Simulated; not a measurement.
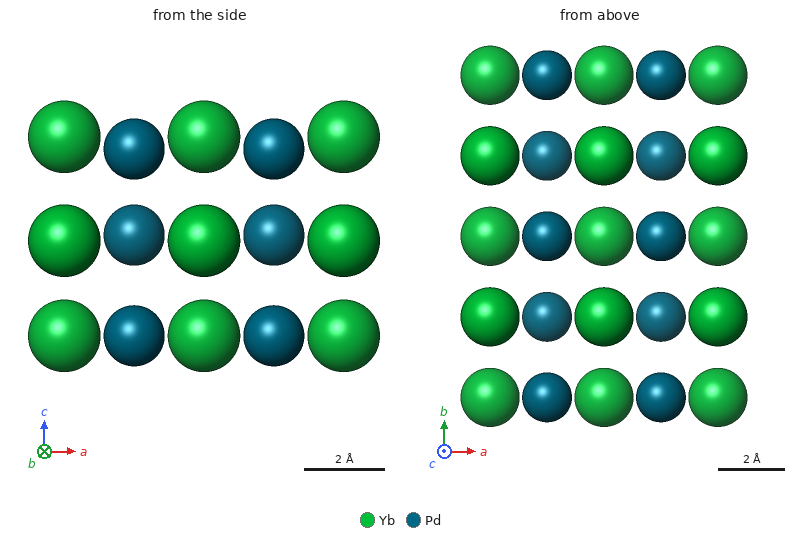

A spheres-only picture of a periodic slab, seen from the side and from above. The surface normal points up in side views; the vacuum is left out. 2×2 cells are drawn in the plane, with atoms at the edges repeated.

The cell holds 3 Yb, 3 Pd. The slab was cut from bulk YbPd (Pm-3m).

### Read the thickness off the scale bar.

About 5.0 Å from the lowest to the highest atom.

### Go down through the slab and list the planes.

Three planes: YbPd / YbPd / YbPd.

### Which (hkl) is this?

(1 1 0).

Computed with an electronic-structure code, DFT PBE, scalar-relativistic, plane waves, PAW. Settings: a cutoff energy of 420 eV, 8×6×1 k-mesh, Gaussian smearing of 0.1 eV, no spin polarisation (a spin-restricted run, not always the ground state).

### How large is the work function at the top and at the bottom?

3.22 eV at the top and 3.59 eV at the bottom.

Origin of the cell: a structure type filled with these elements by a generator (whether the compound takes this form wasn't checked); a slab was cut from it. The atoms were relaxed in a fixed cell with the program, DFT PBE, scalar-relativistic, plane waves, PAW, but for two held in place.

The PBE relaxation behind this (6 atoms in its input) took 78 s of wall time on 4 threads of Intel Xeon Platinum 8488C (Sapphire Rapids), with a peak memory of 1.3 GiB. The command was `dft run input.yaml --threads 4 --pin off --max-ram 10240MiB --backend cpu --events-out ev --progress --plain --runs-dir out`. The host was shared with other jobs. The program was a development build.
